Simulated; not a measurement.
## Run report: In₃₂O₄₈, single-point calculation

The run: single-point calculation of In₃₂O₄₈ (80 atoms in the cell). Method and program: DFT, PBEsol, PAW, plane waves.

The structure was built on a prototype by a generator.

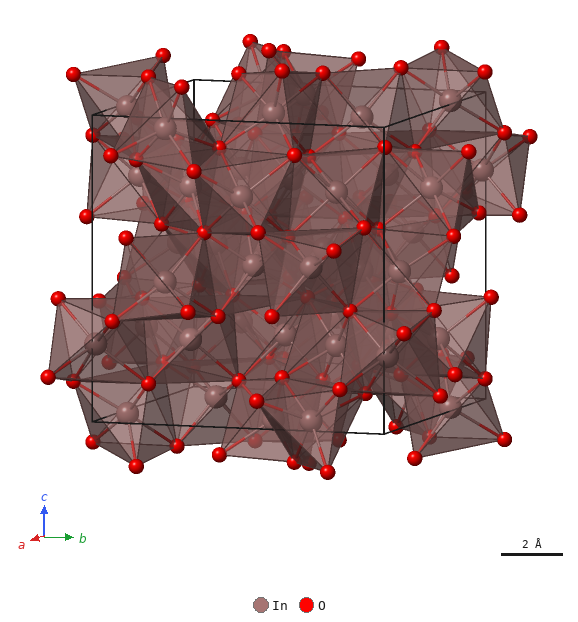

*The structure as given in the input (polyhedral view of the cell of the calculation, seen slightly off an axis; polyhedra are completed across the faces of the cell).*

### Input
```yaml
crystal:
  lattice:
    - [10.161438, 0.000000, 0.000000]
    - [0.000000, 10.161438, 0.000000]
    - [0.000000, 0.000000, 10.161438]
  atoms:
    - { symbol: In, position: [0.250000, 0.250000, 0.250000] }
    - { symbol: In, position: [0.466008, 0.000000, 0.250000] }
    - { symbol: In, position: [0.033992, 0.000000, 0.750000] }
    - { symbol: In, position: [0.250000, 0.466008, 0.000000] }
    - { symbol: In, position: [0.750000, 0.033992, 0.000000] }
    - { symbol: In, position: [0.000000, 0.250000, 0.466008] }
    - { symbol: In, position: [0.000000, 0.750000, 0.033992] }
    - { symbol: In, position: [0.033992, 0.500000, 0.250000] }
    - { symbol: In, position: [0.250000, 0.033992, 0.500000] }
    - { symbol: In, position: [0.500000, 0.250000, 0.033992] }
    - { symbol: In, position: [0.533992, 0.500000, 0.250000] }
    - { symbol: In, position: [0.750000, 0.533992, 0.000000] }
    - { symbol: In, position: [0.250000, 0.966008, 0.000000] }
    - { symbol: In, position: [0.500000, 0.250000, 0.533992] }
    - { symbol: In, position: [0.533992, 0.000000, 0.750000] }
    - { symbol: In, position: [0.966008, 0.000000, 0.250000] }
    - { symbol: In, position: [0.750000, 0.250000, 0.250000] }
    - { symbol: In, position: [0.750000, 0.466008, 0.500000] }
    - { symbol: In, position: [0.250000, 0.533992, 0.500000] }
    - { symbol: In, position: [0.000000, 0.750000, 0.533992] }
    - { symbol: In, position: [0.000000, 0.250000, 0.966008] }
    - { symbol: In, position: [0.250000, 0.750000, 0.250000] }
    - { symbol: In, position: [0.500000, 0.750000, 0.466008] }
    - { symbol: In, position: [0.250000, 0.250000, 0.750000] }
    - { symbol: In, position: [0.466008, 0.500000, 0.750000] }
    - { symbol: In, position: [0.750000, 0.750000, 0.750000] }
    - { symbol: In, position: [0.250000, 0.750000, 0.750000] }
    - { symbol: In, position: [0.750000, 0.750000, 0.250000] }
    - { symbol: In, position: [0.750000, 0.250000, 0.750000] }
    - { symbol: In, position: [0.966008, 0.500000, 0.750000] }
    - { symbol: In, position: [0.750000, 0.966008, 0.500000] }
    - { symbol: In, position: [0.500000, 0.750000, 0.966008] }
    - { symbol: O, position: [0.390010, 0.154521, 0.382149] }
    - { symbol: O, position: [0.609990, 0.345479, 0.382149] }
    - { symbol: O, position: [0.109990, 0.154521, 0.617850] }
    - { symbol: O, position: [0.382149, 0.390010, 0.154521] }
    - { symbol: O, position: [0.382149, 0.609990, 0.345479] }
    - { symbol: O, position: [0.617850, 0.109990, 0.154521] }
    - { symbol: O, position: [0.154521, 0.382149, 0.390010] }
    - { symbol: O, position: [0.345479, 0.382149, 0.609990] }
    - { symbol: O, position: [0.154521, 0.617850, 0.109990] }
    - { symbol: O, position: [0.109990, 0.345479, 0.117850] }
    - { symbol: O, position: [0.117850, 0.109990, 0.345479] }
    - { symbol: O, position: [0.345479, 0.117850, 0.109990] }
    - { symbol: O, position: [0.609990, 0.654521, 0.117850] }
    - { symbol: O, position: [0.390010, 0.845479, 0.117850] }
    - { symbol: O, position: [0.845479, 0.882150, 0.109990] }
    - { symbol: O, position: [0.654521, 0.382149, 0.109990] }
    - { symbol: O, position: [0.882150, 0.109990, 0.845479] }
    - { symbol: O, position: [0.654521, 0.117850, 0.609990] }
    - { symbol: O, position: [0.845479, 0.117850, 0.390010] }
    - { symbol: O, position: [0.382149, 0.109990, 0.654521] }
    - { symbol: O, position: [0.890010, 0.345479, 0.617850] }
    - { symbol: O, position: [0.890010, 0.154521, 0.117850] }
    - { symbol: O, position: [0.882150, 0.390010, 0.345479] }
    - { symbol: O, position: [0.882150, 0.609990, 0.154521] }
    - { symbol: O, position: [0.109990, 0.845479, 0.882150] }
    - { symbol: O, position: [0.117850, 0.609990, 0.654521] }
    - { symbol: O, position: [0.117850, 0.390010, 0.845479] }
    - { symbol: O, position: [0.109990, 0.654521, 0.382149] }
    - { symbol: O, position: [0.617850, 0.890010, 0.345479] }
    - { symbol: O, position: [0.117850, 0.890010, 0.154521] }
    - { symbol: O, position: [0.345479, 0.882150, 0.390010] }
    - { symbol: O, position: [0.154521, 0.882150, 0.609990] }
    - { symbol: O, position: [0.345479, 0.617850, 0.890010] }
    - { symbol: O, position: [0.390010, 0.345479, 0.882150] }
    - { symbol: O, position: [0.609990, 0.154521, 0.882150] }
    - { symbol: O, position: [0.154521, 0.117850, 0.890010] }
    - { symbol: O, position: [0.890010, 0.654521, 0.882150] }
    - { symbol: O, position: [0.882150, 0.890010, 0.654521] }
    - { symbol: O, position: [0.654521, 0.882150, 0.890010] }
    - { symbol: O, position: [0.609990, 0.845479, 0.617850] }
    - { symbol: O, position: [0.390010, 0.654521, 0.617850] }
    - { symbol: O, position: [0.890010, 0.845479, 0.382149] }
    - { symbol: O, position: [0.617850, 0.609990, 0.845479] }
    - { symbol: O, position: [0.617850, 0.390010, 0.654521] }
    - { symbol: O, position: [0.382149, 0.890010, 0.845479] }
    - { symbol: O, position: [0.845479, 0.617850, 0.609990] }
    - { symbol: O, position: [0.654521, 0.617850, 0.390010] }
    - { symbol: O, position: [0.845479, 0.382149, 0.890010] }
kpoints:
  mp_grid: { grid: [1, 1, 1] }
hamiltonian:
  xc: pbesol
scf:
  occupations: { method: fermi_dirac, width: 0.01 }
output:
  forces: true
  eigenvalues: true
  stress: true
  populations: true
  eigenstates: { kpoints: [[0, 0, 0]], e_range: [-6.0, 6.0], localisation: true }
```

Machine: 7 threads of Arm Neoverse-V2, shared host.

### Log
```
Pseudopotentials: kind: paw
Functional definition: PBEsol
  exchange = pbesol_x
  correlation = pbesol_c
Crystal: 80 atoms, lattice volume = 1049.217 Å³
Basis set: ecut = 420 eV, 20377 PW (Γ), exchange–correlation on 144×144×144 points (8 copies of the dense FFT grid, shifted against one another)
Bands: 432, of which v1, the nominal top of the filled ones, is band 352 counted from 1 (351 counted from 0)
Symmetry: 48 space group operations
Space group: Ia-3 (ITA 206), of the structure as read, at distance tolerance 1.0e-4 Å
k-points: 1
Non-local potential: In, projectors of the file, l = 0: 2, l = 1: 2, l = 2: 2, l = 3: 2
Non-local potential: O, projectors of the file, l = 0: 2, l = 1: 2, l = 2: 1
PAW form: soft (Blöchl's): semilocal exchange-correlation on the pseudo side does not see the compensation charge
PAW frozen core: In, regenerated for the run's functional, and the local potential with it (the file was generated under x = pbe(κ = 0.804, μ = 0.2195149727645171), c = pbe(β = 0.06672455060314922))
PAW frozen core: O, regenerated for the run's functional, and the local potential with it (the file was generated under x = pbe(κ = 0.804, μ = 0.2195149727645171), c = pbe(β = 0.06672455060314922))
PAW one-centre angular grid: In, 590 points (default); XC on 64 Gauss nodes
PAW one-centre angular grid: O, 110 points (default); XC on 64 Gauss nodes
Initial density: superposition of atomic densities (neutral atoms: chi_scale 0, normalization atom), corrected by the library's trained network
Initial wavefunctions: pseudopotential atomic-orbital guess
Functional: x = pbesol(κ = 0.804, μ = 0.12345679012345678), c = pbesol(β = 0.046)
SCF iter   1: F=—  HF=-203741.801565 eV  |F-HF|=—  |Δ(HF+E_count)|=         —  Δρ=1.54e-2  dr2=1.94e0  ethr=1.77e-3  ⟨swp⟩=6.0  Hψ=1798  notcnv=0  defer=6
preconditioner: auto → Resta (q_TF=auto, 2.553 Å⁻¹)  ε∞=4.7  [insulator: Δε(μ)=0.876 eV  Ē_g=15.861 eV  σ=0.010 eV  W_gap=1.00  n_scr=304 (ndim 8)  ℏωp=30.4 eV  f_vac=0.051  D(μ)=0.00/eV (n_scr^D=0)  ε∞_Penn≈4.7]
SCF iter   2: F=—  HF=-203741.267949 eV  |F-HF|=—  |Δ(HF+E_count)|=   5.34e-1  Δρ=2.52e-3  dr2=3.63e-2  ethr=2.76e-4  ⟨swp⟩=2.0  Hψ=813  notcnv=0  defer=73
SCF iter   3: F=—  HF=-203741.259635 eV  |F-HF|=—  |Δ(HF+E_count)|=   8.31e-3  Δρ=1.03e-3  dr2=8.40e-3  ethr=5.16e-6  ⟨swp⟩=2.0  Hψ=711  notcnv=0  defer=73
SCF iter   4: F=—  HF=-203741.259799 eV  |F-HF|=—  |Δ(HF+E_count)|=   1.64e-4  Δρ=4.09e-4  dr2=1.57e-3  ethr=1.19e-6  ⟨swp⟩=2.0  Hψ=655  notcnv=0  defer=73
SCF iter   5: F=—  HF=-203741.259946 eV  |F-HF|=—  |Δ(HF+E_count)|=   1.46e-4  Δρ=7.62e-5  dr2=8.63e-5  ethr=2.23e-7  ⟨swp⟩=2.0  Hψ=537  notcnv=0  defer=73
SCF iter   6: F=—  HF=-203741.260864 eV  |F-HF|=—  |Δ(HF+E_count)|=   9.18e-4  Δρ=1.01e-5  dr2=1.23e-6  ethr=1.23e-8  ⟨swp⟩=3.0  Hψ=816  notcnv=0  defer=73
SCF iter   7: F=-203741.260865 eV  HF=-203741.260865 eV  |F-HF|=3.96e-8  |Δ(HF+E_count)|=   1.22e-6  Δρ=1.66e-6  dr2=3.02e-8  ethr=1.42e-11  ⟨swp⟩=11.0  Hψ=2420  notcnv=0
SCF 1 converged in 7 iterations: F = -203741.260865 eV  dr2 = 3.02e-8
  greatest PAW one-centre occupation: 0.991 electrons in one spin orbital (limit 2), on the In atom at site 25 (counted from 0), in its partial waves of l = 2
```

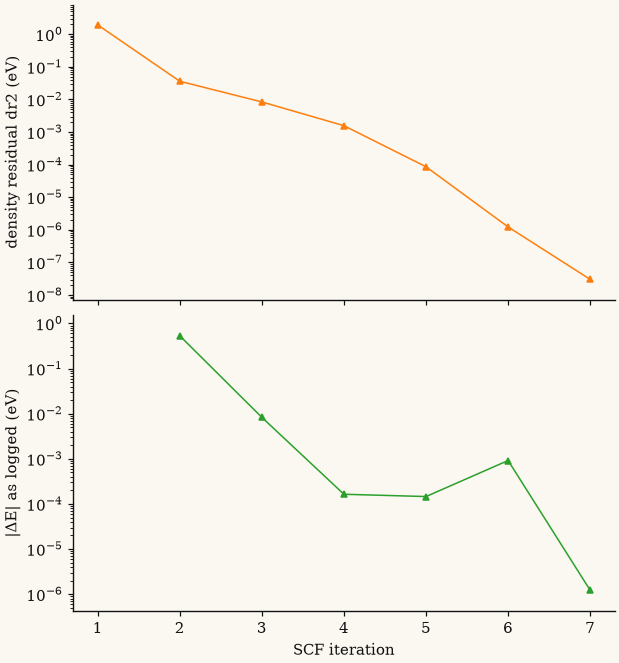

*Convergence of the self-consistent field: density residual dr2 and size of the energy change against the SCF iteration.*

The residual falls at every step.

```
NSCF: frozen V_eff on 1 k-points
SCF converged after 7 iterations
Free energy (F): -203741.260865 eV
Harris-Foulkes:  -203741.260865 eV  (|F-HF|=3.96e-8)
Internal energy: -203741.260865 eV  (E = F + TS)
E sigma→0 (E₀):  -203741.260865 eV
Fermi energy:    9.009368 eV
--- Per-component energies (eV) ---
  E_band       = -100.041410
  E_kinetic    = 16242.571103
  E_local      = -49049.102657  (includes V_loc(G=0)·N_el)
  E_nonlocal   = 14243.194080
  E_hartree    = 18889.757576
  E_xc         = -10273.361456
  E_vxc        = -7625.807897  (∫ρ·V_xc dr)
  E_paw        = -138193.324114  (= ΣΔE_a)
  E_vpaw       = -11690.532050  (= ΣTr[D̂ρ^β])
  E_aug_tail   = 0.115995  (compensation charges beyond the density's cutoff)
  E_ewald      = -55610.354091
  E_core_change = 9.242700  (= ΣΔE_core)
  E_smearing   = -0.000000  (= −TS)
  E_closure    = -0.000000  (closes the sum)
  Σ components = -203741.260865   (vs F -203741.260865, Δ=0.00e0)
--- Forces (eV/Å), atoms counted from 1 ---
  atom   1  In    -0.00000000    -0.00000000    -0.00000000
  atom   2  In    -0.01819384    -0.00000000    -0.00000000
  atom   3  In     0.01819384    -0.00000000    -0.00000000
  atom   4  In     0.00000000    -0.01819384     0.00000000
  atom   5  In    -0.00000000     0.01819384     0.00000000
  atom   6  In     0.00000000     0.00000000    -0.01819384
  atom   7  In     0.00000000     0.00000000     0.01819384
  atom   8  In     0.01819384    -0.00000000     0.00000000
  atom   9  In     0.00000000     0.01819384    -0.00000000
  atom  10  In     0.00000000     0.00000000     0.01819384
  atom  11  In     0.01819384    -0.00000000    -0.00000000
  atom  12  In     0.00000000     0.01819384    -0.00000000
  atom  13  In     0.00000000    -0.01819384    -0.00000000
  atom  14  In     0.00000000     0.00000000     0.01819384
  atom  15  In     0.01819384    -0.00000000     0.00000000
  atom  16  In    -0.01819384    -0.00000000     0.00000000
  atom  17  In    -0.00000000    -0.00000000     0.00000000
  atom  18  In     0.00000000    -0.01819384    -0.00000000
  atom  19  In    -0.00000000     0.01819384     0.00000000
  atom  20  In     0.00000000     0.00000000     0.01819384
  atom  21  In    -0.00000000     0.00000000    -0.01819384
  atom  22  In    -0.00000000     0.00000000     0.00000000
  atom  23  In     0.00000000     0.00000000    -0.01819384
  atom  24  In    -0.00000000     0.00000000     0.00000000
  atom  25  In    -0.01819384     0.00000000     0.00000000
  atom  26  In    -0.00000000     0.00000000     0.00000000
  atom  27  In    -0.00000000    -0.00000000    -0.00000000
  atom  28  In    -0.00000000     0.00000000    -0.00000000
  atom  29  In    -0.00000000     0.00000000    -0.00000000
  atom  30  In    -0.01819384    -0.00000000    -0.00000000
  atom  31  In     0.00000000    -0.01819384     0.00000000
  atom  32  In     0.00000000     0.00000000    -0.01819384
  atom  33  O      0.02571732     0.03229211     0.01845743
  atom  34  O     -0.02571732    -0.03229211     0.01845743
  atom  35  O     -0.02571732     0.03229211    -0.01845743
  atom  36  O      0.01845743     0.02571732     0.03229211
  atom  37  O      0.01845743    -0.02571732    -0.03229211
  atom  38  O     -0.01845743    -0.02571732     0.03229211
  atom  39  O      0.03229211     0.01845743     0.02571732
  atom  40  O     -0.03229211     0.01845743    -0.02571732
  atom  41  O      0.03229211    -0.01845743    -0.02571732
  atom  42  O     -0.02571732    -0.03229211    -0.01845743
  atom  43  O     -0.01845743    -0.02571732    -0.03229211
  atom  44  O     -0.03229211    -0.01845743    -0.02571732
  atom  45  O     -0.02571732     0.03229211    -0.01845743
  atom  46  O      0.02571732    -0.03229211    -0.01845743
  atom  47  O     -0.03229211     0.01845743    -0.02571732
  atom  48  O      0.03229211     0.01845743    -0.02571732
  atom  49  O      0.01845743    -0.02571732    -0.03229211
  atom  50  O      0.03229211    -0.01845743    -0.02571732
  atom  51  O     -0.03229211    -0.01845743     0.02571732
  atom  52  O      0.01845743    -0.02571732     0.03229211
  atom  53  O      0.02571732    -0.03229211    -0.01845743
  atom  54  O      0.02571732     0.03229211    -0.01845743
  atom  55  O      0.01845743     0.02571732    -0.03229211
  atom  56  O      0.01845743    -0.02571732     0.03229211
  atom  57  O     -0.02571732    -0.03229211     0.01845743
  atom  58  O     -0.01845743    -0.02571732     0.03229211
  atom  59  O     -0.01845743     0.02571732    -0.03229211
  atom  60  O     -0.02571732     0.03229211     0.01845743
  atom  61  O     -0.01845743     0.02571732    -0.03229211
  atom  62  O     -0.01845743     0.02571732     0.03229211
  atom  63  O     -0.03229211     0.01845743     0.02571732
  atom  64  O      0.03229211     0.01845743    -0.02571732
  atom  65  O     -0.03229211    -0.01845743     0.02571732
  atom  66  O      0.02571732    -0.03229211     0.01845743
  atom  67  O     -0.02571732     0.03229211     0.01845743
  atom  68  O      0.03229211    -0.01845743     0.02571732
  atom  69  O      0.02571732     0.03229211     0.01845743
  atom  70  O      0.01845743     0.02571732     0.03229211
  atom  71  O      0.03229211     0.01845743     0.02571732
  atom  72  O     -0.02571732    -0.03229211    -0.01845743
  atom  73  O      0.02571732     0.03229211    -0.01845743
  atom  74  O      0.02571732    -0.03229211     0.01845743
  atom  75  O     -0.01845743    -0.02571732    -0.03229211
  atom  76  O     -0.01845743     0.02571732     0.03229211
  atom  77  O      0.01845743     0.02571732    -0.03229211
  atom  78  O     -0.03229211    -0.01845743    -0.02571732
  atom  79  O      0.03229211    -0.01845743     0.02571732
  atom  80  O     -0.03229211     0.01845743     0.02571732
  max |Σ_I F_I| component: 9.71e-17 eV/Å
--- Stress (GPa, compression-positive) ---
       -0.144009      -0.000000       0.000000
       -0.000000      -0.144009      -0.000000
        0.000000      -0.000000      -0.144009
  P = ⅓ Tr σ = -0.1440 GPa (-1.440 kbar)
--- Band table (eV) ---
  k-point 0: bands = ["-9.1991", "-8.7576", "-8.7576", "-8.7576", "-8.6483", "-8.6483", "-8.6483", "-8.5775", "-8.5775", "-8.5029", ... 222 levels left out ..., "4.3999", "4.5451", "4.7126", "4.7126", "4.7126", "4.7417", "4.7417", "4.7417", "4.8231", "4.8231", "4.8231", "4.8421", "4.8421", "4.8421", "5.1044", "5.1044", "5.1044", "5.1597", "5.1597", "5.1597", "5.3815", "5.4048", "5.4728", "5.4728", "5.4728", "5.5065", "5.5065", "5.5065", "5.5734",
      "5.5734", "5.5734", "5.7069", "5.9299", "5.9299", "5.9959", "6.1728", "6.1728", "6.2672", "6.2672", "6.2672", "6.3075", "6.3075", "6.3282", "6.3282", "6.3282", "6.6416", "6.6416", "6.6416", "6.7004", "6.7004", "6.7004", "6.7275", "6.7275", "6.7277", "6.7277", "6.7277", "6.7946", "6.7946", "6.7946", "6.8329", "6.8329", "6.8329", "6.8512", "6.9603", "6.9603", "7.0225", "7.0225", "7.0225", "7.0505",
      "7.0505", "7.0505", "7.1792", "7.1792", "7.1792", "7.2601", "7.2601", "7.3812", "7.3812", "7.6564", "7.6564", "7.6564", "7.7032", "7.7032", "7.7032", "7.7321", "7.7321", "7.7321", "7.7713", "7.7713", "7.8530", "8.0300", "8.0300", "8.0300", "8.0510", "8.0510", "8.0510", "8.1465", "8.1465", "8.1465", "8.2068", "8.2068", "8.2251", "8.2251", "8.2251", "8.2397", "8.2438", "8.2438", "8.2438", "8.2480",
      "8.2480", "8.2480", "8.2556", "8.2556", "8.2638", "8.2638", "8.2638", "8.3348", "8.4929", "8.4929", "8.4929", "9.5149", "12.4956", "12.4956", "12.4956", "12.5447", "12.5447", "12.5447", "13.8662", "13.8662", "13.8662", "13.9381", "14.0045", "14.0045", "14.0045", "14.0120", "14.0120", "14.0120", "14.0461", "14.0461", "14.1630", "14.1630", "14.1630", "14.2573", "14.8035", "14.8035", "14.8997", "14.9068", "14.9778", "14.9778",
      "14.9778", "15.0137", "15.0137", "15.0137", "15.4059", "15.4059", "15.4059", "15.4301", "15.4417", "15.4417", "15.4417", "15.9342", "15.9342", "15.9342", "16.3831", "16.3831", "16.3831", "16.4295", "16.4566", "16.5885", "16.5885", "16.5885", "16.7090", "16.7090", "16.7090", "17.1960", "17.1960", "17.1960", "17.3999", "17.3999", "17.3999", "17.5534", "17.8188", "17.8188", "17.8188", "17.8300", "17.8300", "17.9799", "17.9799", "17.9905",
      "17.9905", "18.0270", "18.0270", "18.0470", "18.0470", "18.0470", "18.3581", "18.3581", "18.3581", "18.6861", "18.6861"]
--- Löwdin populations: 80 sites ---
  site symbol       q [e]
     0     In     11.8539
     1     In     11.8558
     2     In     11.8558
     3     In     11.8558
     4     In     11.8558
     5     In     11.8558
     6     In     11.8558
     7     In     11.8558
     8     In     11.8558
     9     In     11.8558
    10     In     11.8558
    11     In     11.8558
    12     In     11.8558
    13     In     11.8558
    14     In     11.8558
    15     In     11.8558
    16     In     11.8539
    17     In     11.8558
    18     In     11.8558
    19     In     11.8558
    20     In     11.8558
    21     In     11.8539
    22     In     11.8558
    23     In     11.8539
    24     In     11.8558
    25     In     11.8539
    26     In     11.8539
    27     In     11.8539
    28     In     11.8539
    29     In     11.8558
    30     In     11.8558
    31     In     11.8558
    32      O      6.7199
    33      O      6.7199
    34      O      6.7199
    35      O      6.7199
    36      O      6.7199
    37      O      6.7199
    38      O      6.7199
    39      O      6.7199
    40      O      6.7199
    41      O      6.7199
    42      O      6.7199
    43      O      6.7199
    44      O      6.7199
    45      O      6.7199
    46      O      6.7199
    47      O      6.7199
    48      O      6.7199
    49      O      6.7199
    50      O      6.7199
    51      O      6.7199
    52      O      6.7199
    53      O      6.7199
    54      O      6.7199
    55      O      6.7199
    56      O      6.7199
    57      O      6.7199
    58      O      6.7199
    59      O      6.7199
    60      O      6.7199
    61      O      6.7199
    62      O      6.7199
    63      O      6.7199
    64      O      6.7199
    65      O      6.7199
    66      O      6.7199
    67      O      6.7199
    68      O      6.7199
    69      O      6.7199
    70      O      6.7199
    71      O      6.7199
    72      O      6.7199
    73      O      6.7199
    74      O      6.7199
    75      O      6.7199
    76      O      6.7199
    77      O      6.7199
    78      O      6.7199
    79      O      6.7199
  spilling = 0.002944 (of n_electrons = 704.000000)
```

### Summary

- outcome: converged
- space group (tolerance 0.01 Å): Ia-3 (206)
- electrons treated: 704
- free energy: −203741.2609 eV
- Fermi energy: 9.009 eV
- pressure: −0.14 GPa
- largest force (length of the vector): 0.045 eV/Å
- wall time: 18 s (CPU time 1.9 min)
- peak memory: 2.8 GiB

### Notes

The program warns: the structure was made exactly symmetric. The k-point mesh may be coarse for a cell of this size, so the results may not be converged.
